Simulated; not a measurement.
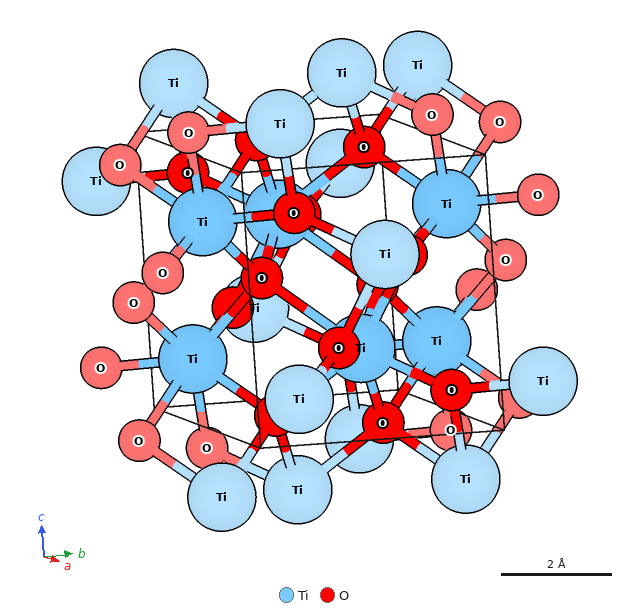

The image is a ball-and-stick drawing of a crystal, viewed slightly off an axis. The frame is the conventional unit cell; atoms at its boundary are shown with their periodic copies. Bonded neighbours in the next cells are drawn too, in fainter colours.

TiO₂, space group P2_1/c (No. 14), a = 4.803 Å, b = 4.867 Å, c = 5.040 Å, α = 90.00°, β = 99.87°, γ = 90.00°. The initial geometry was a structure type filled with these elements by a generator (whether the compound takes this form wasn't checked). Earlier steps of the study may have refined or changed the cell and positions. It went into a calculation with the program.

This one geometry was computed with an electronic-structure code (DFT, plane waves, PAW) at four levels of theory: PBE, PBE0, HSE06 and r2SCAN. It was relaxed beforehand with r2SCAN.

Question: Which level gives the highest pressure at this volume, and what does that say about its equilibrium volume?

Answer: Highest: PBE (5.6 GPa), which points to the largest equilibrium volume. Lowest, with the smallest volume: PBE0 (-3.5 GPa) and HSE06 (-3.4 GPa). Levels within 0.5 GPa of each other can't be told apart.

Question: How does the band gap change with the level of theory?

Answer: PBE: a gap of 2.33 eV, indirect; r2SCAN: a gap of 2.70 eV, indirect; HSE06: a gap of 3.84 eV, indirect; PBE0: a gap of 4.59 eV, indirect.

Question: Collect the results in a table.

Answer:
| level | cutoff (eV) | k-mesh of the run's cell | gap (eV) | pressure (GPa) |
| --- | --- | --- | --- | --- |
| PBE | 420 | 6×6×6 | 2.33 | 5.6 |
| PBE0 | 420 | 4×4×4 | 4.59 | -3.5 |
| HSE06 | 420 | 4×4×4 | 3.84 | -3.4 |
| r2SCAN | 500 | 6×6×6 | 2.70 | 0.0 |

Gaps are taken on the k-mesh, the band path or extra points of each run.

Wall-clock times with 12 atoms in the input: r2SCAN single point, 14 s; PBE band structure, 28 s; HSE06 single point, 2.5 min; PBE0 single point, 4.7 min. They ran on one NVIDIA H100 GPU, with 2 threads of AMD EPYC 7R13 (Zen 3). Each time covers all that its run computed. The hosts were shared with other jobs. The program was a development build.
